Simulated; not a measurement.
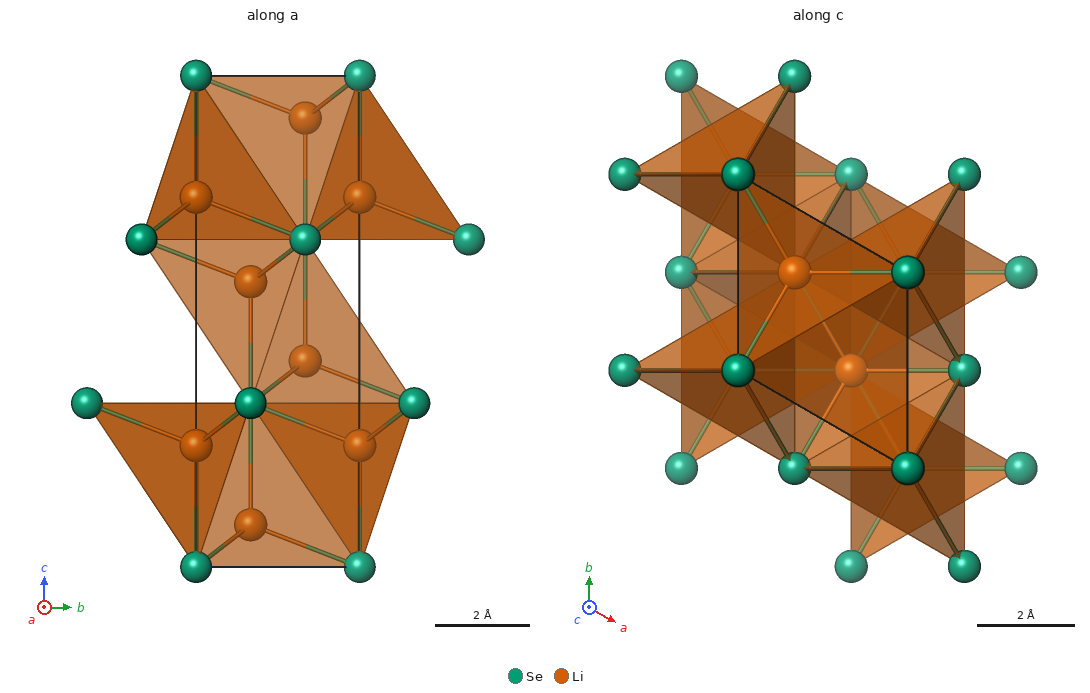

The image is a polyhedral drawing of a crystal, viewed along the a axis and along the c axis. Atoms at the boundary of the conventional unit cell (the box) are drawn once for each face, edge or corner they touch. Some neighbours outside the box are added.

Li₂Se, space group R-3m (No. 166), a = 4.06 Å, b = 4.06 Å, c = 10.55 Å, α = 90.00°, β = 90.00°, γ = 120.00°.

The calculation used DFT, HSE06, plane waves, PAW, with a 420 eV plane-wave basis, k-points about 0.31 Å⁻¹ apart, no spin polarisation.

Q: Metal or not?

A: An insulator at this level, with a gap of 3.64 eV, indirect; the smallest direct gap is 4.48 eV.

Q: What is the pressure at this volume?

A: The computed pressure is 2.4 GPa (compressed: it would expand).

The initial geometry was a structure type filled with these elements by a generator (whether the compound takes this form wasn't checked). The cell was then strained or its atoms displaced on purpose. A calculation with the program used it as input.

Time and hardware: the HSE06 single point behind this (3 atoms in its input) took 22 s of wall time on 4 threads (processor not recorded). Command: `dft run input.yaml --threads 4 --pin off --max-ram 3686MiB --backend cpu --events-out ev --progress --plain --runs-dir out`. The program was a development build.
